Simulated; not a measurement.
System: In.

Method: a formula put on the sites of a structure type, uncorrected energy per atom over the elements' standard states (H N O F Cl as gases), plane-wave PAW DFT, cell and atoms relaxed at 0 K and 0 GPa, spin start parallel or as listed, metals to 4 meV/atom. Level: PBEsol, no spin polarisation.

```json
{"setting": "wave cutoff", "value": "420 eV"}
```

The names give the starting types; a cell can relax into another structure.

What does the calculation give for the energy above the element's standard state of each starting structure type? The cases: beta-tungsten (A15); alpha-gallium type; iodine type.

The lowest is iodine type; the next, beta-tungsten (A15), is 0.048 eV/atom higher.

| starting structure type | energy above the element's standard state (eV/atom) | volume per atom (Å³) | final space group number |
| --- | --- | --- | --- |
| beta-tungsten (A15) | 0.047 | 26.22 | 223 |
| alpha-gallium type | 0.071 | 28.26 | 64 |
| iodine type | −0.001 | 25.55 | 69 |

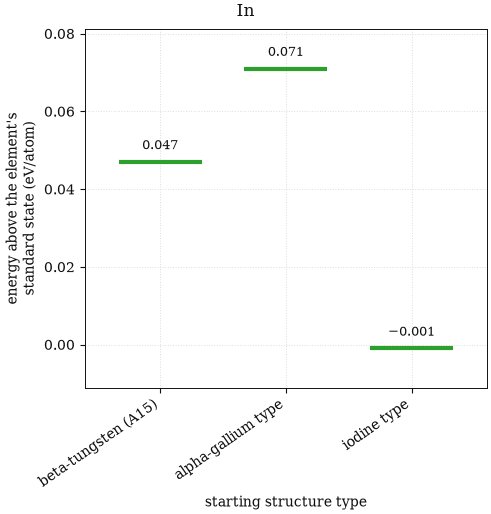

Cost: 3 timed runs behind this (PBEsol cell relaxation) took 82 s to 3.6 min of wall time each, on one thread (processor not recorded). The program was a development build.
